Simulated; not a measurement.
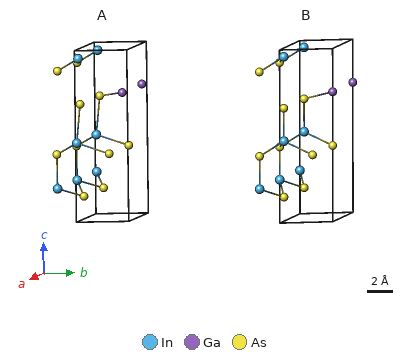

Two geometries of a crystal of In3GaAs4 (a generated structure, set up in P1) (coarse preliminary run), drawn at one scale. One is the start of a relaxation, the other its converged end. Style: ball-and-stick. Shown: the cell of the calculation, repeated 2 × 1 × 1 with one cell outlined, slightly off an axis.

Level of theory: DFT PBE, scalar-relativistic, plane waves, PAW. Set-up: plane-wave cutoff 420 eV; k-point mesh 6 × 6 × 2; occupations gaussian; smearing width 0.2 eV; no spin polarisation; cell and atoms relaxed; force threshold 0.025 eV/Å; at most 60 steps.

Which geometry has the lower energy?

Answer. Structure B is the relaxed one. The atom that moves furthest relative to the cell is the Ga atom (0.43 Å roughly along +b). Largest moves by element: Ga 0.43 Å, As 0.37 Å, In 0.33 Å. The volume changes by +2.9 %, with a 4.236 → 4.291 Å (+1.3 %), b 4.230 → 4.291 Å (+1.5 %), c 14.033 → 14.128 Å (+0.7 %), α 91.3° → 90.0°, β 88.3° → 90.0°, γ 119.4° → 120.0°. Among the contacts that change: As–In 3.231 → 2.688 Å, As–Ga 2.081 → 2.589 Å, As–In 2.223 → 2.651 Å, As–In 2.337 → 2.651 Å. Bond angles that change, for instance: As–Ga–As 85.2° → 106.8°, Ga–As–Ga 131.0° → 111.9°, As–Ga–As 131.0° → 111.9°. The space group (tolerance 0.01 Å) goes from P1 (No. 1) to P3m1 (No. 156). Over 6 accepted moves (7 points after the start) the energy falls by 523 meV per atom. Largest force component: 5.8 eV/Å at the start, 0.0034 eV/Å at the end. The pressure goes from 8.19 to 0.00 GPa. The SCF was repeated once at an unchanged geometry on a basis and grid sized afresh for the cell, which shifted the energy by 0.2 meV per atom at most. Cost: 53 s on 4 threads of Intel(R) Xeon(R) 6975P-C (Granite Rapids), with other jobs on the host, peak memory 1 GiB.
